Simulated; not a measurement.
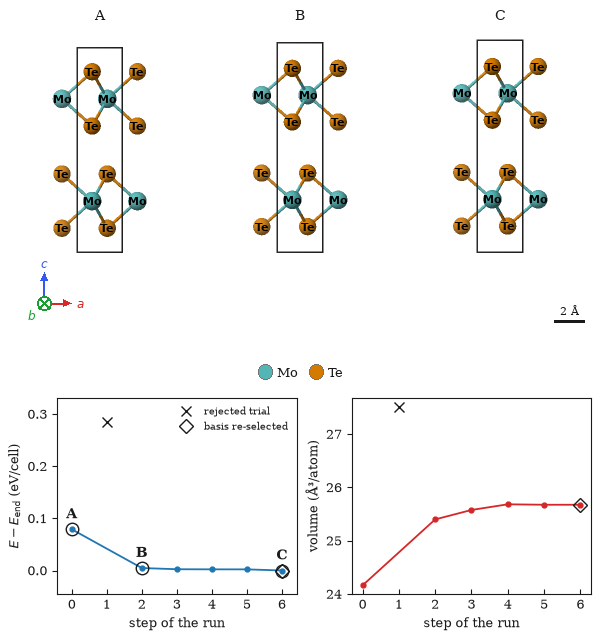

Frames of a relaxation of a crystal of Te$_{2}$Mo (built on the 2H (MoS2) bulk type), marked on the history of the run. Style: ball-and-stick. Shown: the cell of the calculation, along the b axis.

Level of theory: DFT, r2SCAN+rVV10, plane waves, PAW.

The input:
```yaml
crystal:
  lattice:
    - [3.4975415304, 0.0, 0.0]
    - [-1.7487707652, 3.0289598161, 0.0]
    - [0.0, 0.0, 13.6836774887]
  atoms:
    - { symbol: Mo, position: [0.3333333333, 0.6666666667, 0.25] }
    - { symbol: Mo, position: [0.6666666667, 0.3333333333, 0.75] }
    - { symbol: Te, position: [0.6666666667, 0.3333333333, 0.3827608493] }
    - { symbol: Te, position: [0.6666666667, 0.3333333333, 0.1172391507] }
    - { symbol: Te, position: [0.3333333333, 0.6666666667, 0.8827608493] }
    - { symbol: Te, position: [0.3333333333, 0.6666666667, 0.6172391507] }
kpoints:
  mp_grid: { grid: [12, 12, 2] }
hamiltonian:
  xc: r2scan
  dispersion: rvv10
scf:
  occupations: { method: fermi_dirac, width: 0.02 }
relax:
  f_tol: 0.005
  cell: {}
output:
  write_density: true
  write_potential: true
  elf: true
  volumetric_format: npy
```

Run as
```bash
dft run input.yaml --threads 2 --pin off --max-ram 29491MiB --backend cpu --events-out ev --progress --plain --runs-dir out
```

### What happens along the run?

The largest moves relative to the cell, 0.088 Å, are those of Te3, Te4, Te5 and Te6. Te5 goes along −c. Mo stays in place. The volume changes by +6.3 %, with a = b 3.498 → 3.542 Å (+1.3 %), c 13.684 → 14.177 Å (+3.6 %). Some distances before and after: Mo1–Te3 2.716 → 2.721 Å. The space group stays P6_3/mmc (No. 194). Over 4 accepted moves (6 points after the start) the energy falls by 79.0 meV per cell of the calculation. The largest force component goes from 0.25 to 0.0019 eV/Å. Pressure: 1.83 GPa at the start and 0.00 GPa at the end. The line search rejected the trial step at point 1 of the run, counted from 0. At 1 point the geometry stayed and the basis and grid were re-selected for the new cell (energy shift of 2.2 meV per cell of the calculation at most each time). Energy changes below include the shifts from bases selected anew. From step 0 to 2: Te atoms move most (0.07 Å), volume +5.1 %, energy −74.2 meV per cell of the calculation. From step 2 to 6: Te atoms move most (0.02 Å), volume +1.1 %, energy −4.8 meV per cell of the calculation.

```csv
step,"E − E(0), meV/atom","largest force component, eV/Å","pressure, GPa","volume, Å³/atom",note
0,0.00,0.2504,1.83,24.161,
1,34.42,1.0321,0.43,27.513,rejected
2,-12.37,0.0103,0.28,25.398,
3,-12.76,0.0086,0.11,25.575,
4,-12.80,0.0151,-0.09,25.682,
5,-12.80,0.0020,-0.01,25.673,
6,-13.17,0.0019,0.00,25.673,"same geometry, new basis"
```

Time and hardware: the r2SCAN+rVV10 relaxation behind this (6 atoms in its input) took 2.1 min on 2 threads of AMD EPYC 7R13 (Zen 3). The host was shared with other jobs. The program was a development build.
